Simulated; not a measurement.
CoS (space group P6_3/mmc, No. 194): the end point of a relaxation with DFT PBE, scalar-relativistic, plane waves, PAW; the starting structure was generated, so it need not be a known form of this composition.

```xyz
4
Lattice="3.3467 0.0000 0.0000 -1.6733 2.8983 0.0000 0.0000 0.0000 5.1342" Properties=species:S:1:pos:R:3 pbc="T T T"
Co    0.0000    0.0000    0.0000
S     0.0000    1.9322    1.2836
Co    0.0000    0.0000    2.5671
S     1.6733    0.9661    3.8507
```

Bonds are taken as Co–S below 2.6 Å; no other contact counts. Atoms with one bond or none are removed and atoms with two bonds are replaced by edges, until no such atom is left.

Derive the underlying net.

The result is a binodal (6,6)-connected, three-periodic net: S is a 6-connected node; Co is a 6-connected node, in the ratio 1:1. It is the nia net, known from NiAs. It is a single net, without interpenetration.

```tsv
node	links	point symbol	coordination sequence
S	6	4⁹·6⁶	6 18 42 74 114 162 222 290
Co	6	4¹²·6³	6 20 42 74 114 164 222 290
```

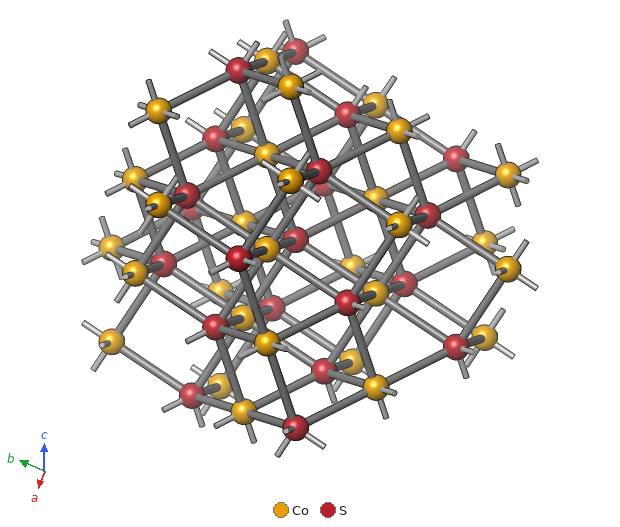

Nodes are coloured by element. Short stubs are edges that leave the cut-out.

A run of the PBE cell relaxation behind this (4 atoms in its input) needed 11 s (wall time) on 2 threads of Intel Xeon 6975P-C (Granite Rapids). Command: `dft run input.yaml --threads 2 --pin off --max-ram 4096MiB --backend cpu --events-out ev --progress --plain --runs-dir out`. The host was shared, so the time is rough. The program was a development build.
